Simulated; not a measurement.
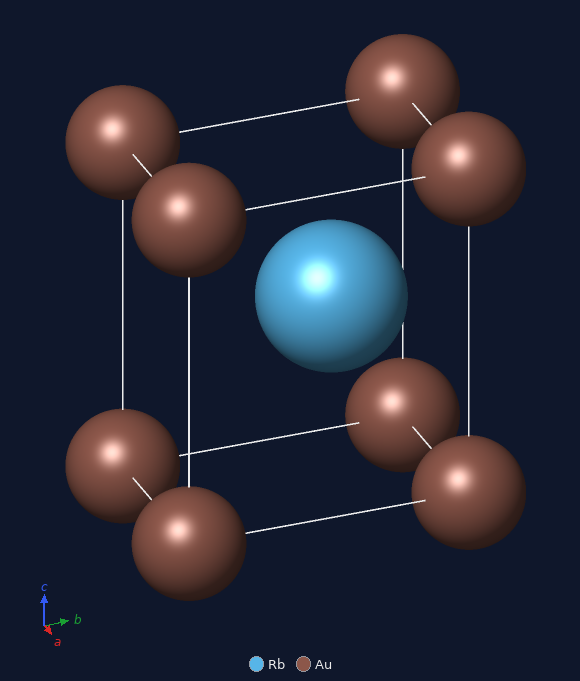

View slightly off an axis, drawn as a spheres-only model. The wireframe shows the conventional unit cell. Cell: a = 4.85 Å, b = 4.85 Å, c = 4.37 Å, α = 90.00°, β = 90.00°, γ = 120.00°.

It goes back to a structure type filled with these elements by a generator (whether the compound takes this form wasn't checked). Earlier steps of the study may have refined or changed the cell and positions. It went into a calculation with the program.

Give a description of the structure.

The structure is one of RbAu. It is primitive hexagonal, space group P-6m2 (No. 187). This arrangement goes by the name tungsten carbide (WC) type. With Z = 1, the cell contains 1 Rb, 1 Au. Each Rb has six Au in a trigonal prismatic arrangement at about 3.6 Å. Each Au is bonded to six Rb in a trigonal prismatic arrangement at about 3.6 Å.

All computed values are from DFT r2SCAN, scalar-relativistic, plane waves, PAW. Settings: an energy cutoff of 500 eV, 6×6×6 k-mesh, Gaussian smearing of 0.02 eV, no spin polarisation.

Metal or not?

A semiconductor at this level, with a gap of 2.18 eV, indirect.

State the Bader charges by element.

Rb +0.81 e; Au -0.81 e.

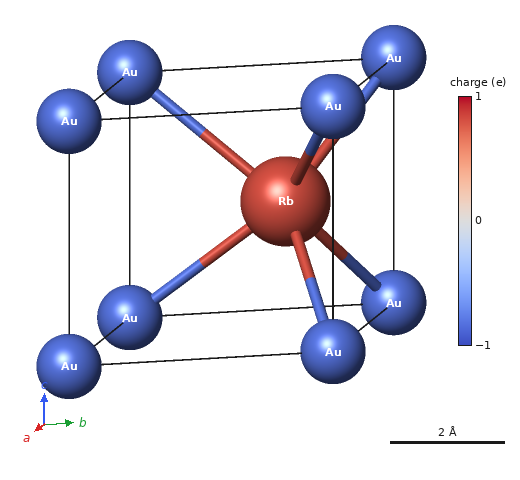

The atoms coloured by those charges. The run's cell of 2 atoms is drawn.

Do the forces and the stress vanish for this geometry?

No. All forces vanish to within 0.01 eV/Å. The pressure is -0.7 GPa, so the cell would contract.

Run time: the r2SCAN single point behind this (2 atoms in its input) took 45 s on one thread of Intel Xeon Platinum 8375C (Ice Lake), with a peak memory of 0.58 GiB. Command: `dft run input.yaml --threads 1 --pin off --max-ram 2048MiB --backend cpu --events-out ev --progress --plain --runs-dir out`. The host was shared with other jobs. The program was a development build.
